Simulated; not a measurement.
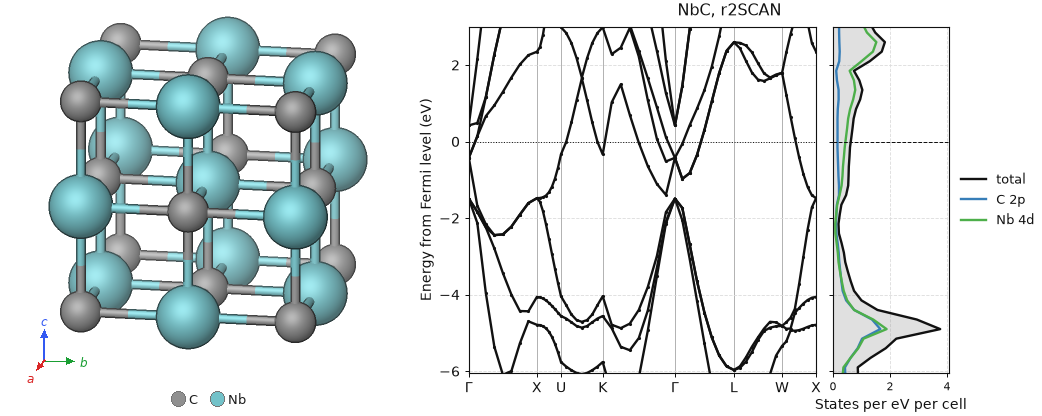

Band structure and density of states, beside the structure. Energies are counted from the Fermi level. The path runs straight from each named point to the next. The partial curves are projected on Löwdin-orthogonalised atomic shells.

The input:

```
crystal:
  lattice:
    - [0.0, 2.16865023, 2.16865023]
    - [2.16865023, 0.0, 2.16865023]
    - [2.16865023, 2.16865023, 0.0]
  atoms:
    - { symbol: C, position: [0.0, 0.0, 0.0] }
    - { symbol: Nb, position: [0.5, 0.5, 0.5] }
  symmetry: { tolerance: 0.0003 }
kpoints:
  mp_grid: { grid: [13, 13, 13], shift: [0, 0, 0] }
  band_path:
    path:
      - [0.0, 0.0, 0.0]
      - [0.5, 0.0, 0.5]
      - [0.625, 0.25, 0.625]
      - [0.375, 0.375, 0.75]
      - [0.0, 0.0, 0.0]
      - [0.5, 0.5, 0.5]
      - [0.5, 0.25, 0.75]
      - [0.5, 0.0, 0.5]
    npoints: 8
magnetization:
  spin_polarized: false
scf:
  occupations: { method: fermi_dirac }
  lower_state_search: "off"
  max_iter: 200
hamiltonian:
  pseudopotentials: { kind: paw }
  xc: r2scan
basis:
  ecutwfc: 500
  fft_grid_basis: typed
output:
  forces: true
  stress: true
  eigenvalues: true
  bader: true
  populations: true
  elf: true
  write_potential: true
  volumetric_format: npy
  dos:
    e_range: [-12, 8]
    de: 0.05
    projected: { site_lists: { C: [C], Nb: [Nb] } }
checkpoint:
  read: saved_state
```

**Is there a gap at the Fermi level?**

A metal: 3 bands cross the Fermi level along this path.

**Which states dominate at the Fermi level?**

By projected weight, the states within 0.3 eV of the Fermi level are Nb 4d (70 %) and C 2p (25 %).

**What is the density of states at the Fermi level?**

The density of states at the Fermi level is about 0.62 per eV and cell (mean within 0.25 eV), or 0.31 per atom.

The structure was built from a prototype or by substitution, so it need not be a known phase. The cell is at 38 GPa in this functional.

The run behind this (2 atoms in its input) took 14 s on one thread (processor not recorded). The program was a development build.
